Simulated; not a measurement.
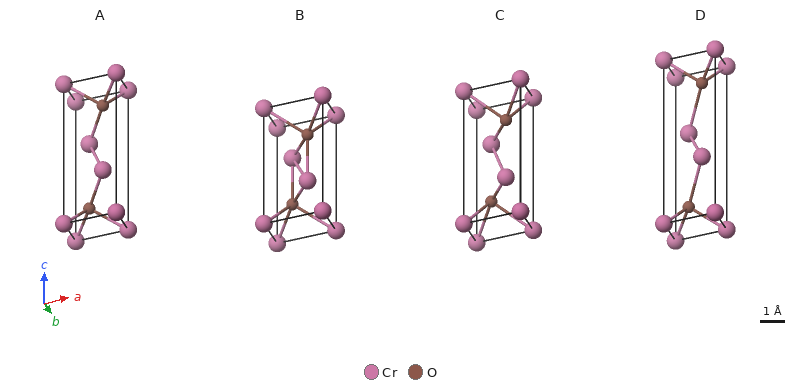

4 geometries from one relaxation of solid Cr3O2 (built on the A-type sesquioxide_164 type) (coarse preliminary run), in shuffled order. A ball-and-stick model of the cell of the calculation, seen from a free direction.

Case: anti-A-type sesquioxide type (P-3m1, No. 164).

Theory: DFT PBE, scalar-relativistic, plane waves, PAW. (plane-wave cutoff 420 eV; k-point mesh 6 × 6 × 4; occupations gaussian; smearing width 0.1 eV; collinear spin; cell and atoms relaxed; force threshold 0.04 eV/Å; at most 70 steps)

**Order the frames from highest to lowest energy.**

B, C, A, D. They are steps 0, 6, 12, 31, at +605 meV per atom, +456 meV per atom, +205 meV per atom relative to the last. The energy falls by 605 meV per atom in 26 accepted moves (31 points after the start). Largest force component: 0.32 eV/Å at the start, 0.019 eV/Å at the end. Pressure: 11.58 GPa at the start and 0.14 GPa at the end. The line search rejected the trial step at point 17 of the run, counted from 0. The SCF was repeated 4 times at an unchanged geometry on a basis and grid sized afresh for the cell, which shifted the energy by 90.1 meV per atom at most. The largest moves relative to the cell, 0.70 Å, are those of O atoms. By element the largest moves are O 0.70 Å, Cr 0.33 Å. Cell: a = b 3.316 → 2.890 Å (−12.9 %), c 5.160 → 7.306 Å (+41.6 %). Volume +7.5 %. Near-neighbour distances that change, for instance: Cr–O 2.064 → 3.286 Å, Cr–Cr 2.650 → 3.369 Å, Cr–O 1.997 → 2.480 Å, Cr–O 2.294 → 1.994 Å. Near contacts open: Cr–O (2.06 → 3.29 Å). Among the angles between lasting bonds that change: Cr–O–Cr 112.3° → 71.3°, O–Cr–O 112.3° → 71.3°, Cr–O–Cr 75.9° → 97.1°. The space group stays P-3m1 (No. 164). The program noted that the starting moments weren't kept. The run took 3.9 min on 1 thread of Arm Neoverse V1, with other jobs on the host, peak memory 0.38 GiB.
